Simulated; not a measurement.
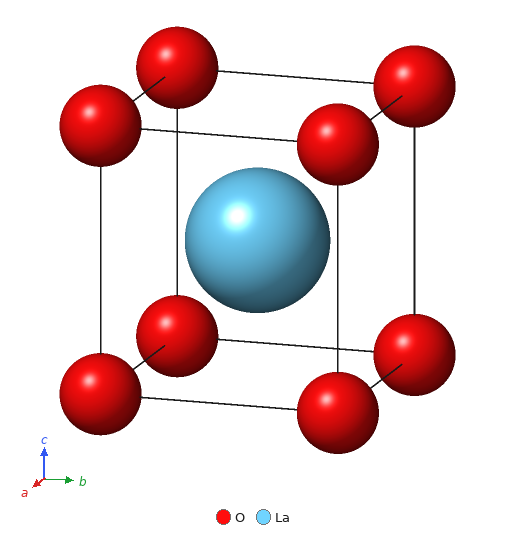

Crystal structure, spheres-only style, seen slightly off an axis. The frame is the simulation cell; atoms at its boundary are shown with their periodic copies.

```xyz
2
Lattice="3.3266 0.0000 0.0000 0.0000 3.3266 0.0000 0.0000 0.0000 3.6927" Properties=species:S:1:pos:R:3 pbc="T T T"
O     0.0000    0.0000    0.0000
La    1.6633    1.6633    1.8463
```

Calculation details: DFT, PAW plane waves, PBE; a basis cut at 420 eV, k-grid 10×10×9, Fermi-Dirac smearing of 0.1 eV, no spin polarisation. The pressure of the cell is -16 GPa.

Question: How are the electrons shared out in a Bader analysis?

Answer: La +1.34 e; O -1.34 e.

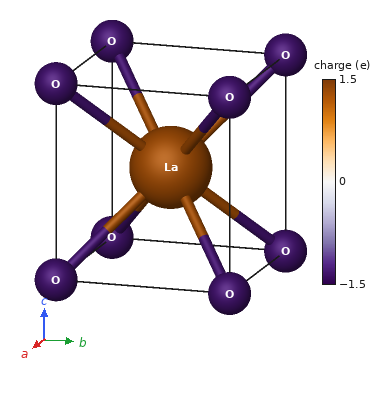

The atoms coloured by those charges.

The structure is a generated cell, made by putting these elements into a known structure type (the compound may or may not exist in this form); no relaxation was done. A calculation with the program used it as input.

At this level of theory the cell isn't at rest (stretched, at -16 GPa), so its distances can differ from those at equilibrium, the more so the softer the solid.

Run time: the run behind this (2 atoms in its input) took 11 s on one thread (processor not recorded). The program was a development build.
